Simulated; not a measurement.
The compound is MoN (space group P6_3mc, No. 186), taken as the input geometry of an electronic-structure calculation (not necessarily at equilibrium); the starting structure was generated, so it need not be a known form of this composition.

```
Mo N
1.0
     2.97150    0.00000    0.00000
    -1.48575    2.57340    0.00000
     0.00000    0.00000    6.21793
Mo N
2 2
Direct
  0.33333 0.66667 0.02858
  0.66667 0.33333 0.52858
  0.33333 0.66667 0.34742
  0.66667 0.33333 0.84742
```

Describe the stacking along c, with columns A (0, 0), B (1/3, 2/3), C (2/3, 1/3) of the hexagonal mesh.

Mo(B) – N(B) – Mo(C) – N(C) (four layers in 6.22 Å).

N layers alone: BC, the hexagonal close-packed type.

Mo: two tetrahedral sites (per hexagonal cell).

Polytype symbol 2H, the symbol of a tetrahedral polytype (number of double layers in the repeat and lattice).

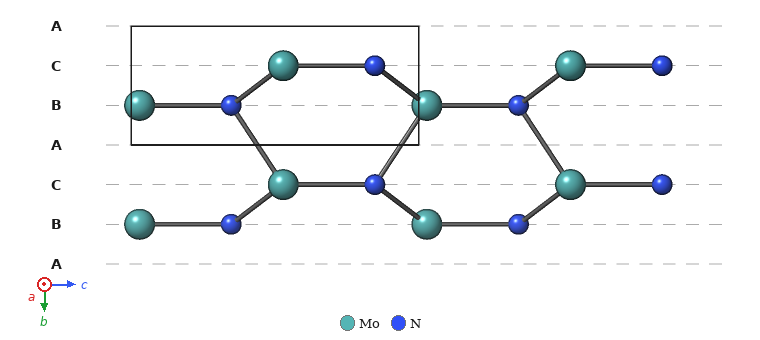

Projection along an edge of the hexagonal mesh, stacking direction c to the right. The dashed lines mark the three columns A (0, 0), B (1/3, 2/3) and C (2/3, 1/3). The sequence starts with the first layer at or above the cell's origin.

Run time: the run behind this (4 atoms in its input) needed 4.5 min on one thread (processor not recorded). Launch command: `dft run input.yaml --threads 1 --pin off --max-ram 3072MiB --backend cpu --events-out ev --progress --plain --runs-dir out`. The program was a development build.
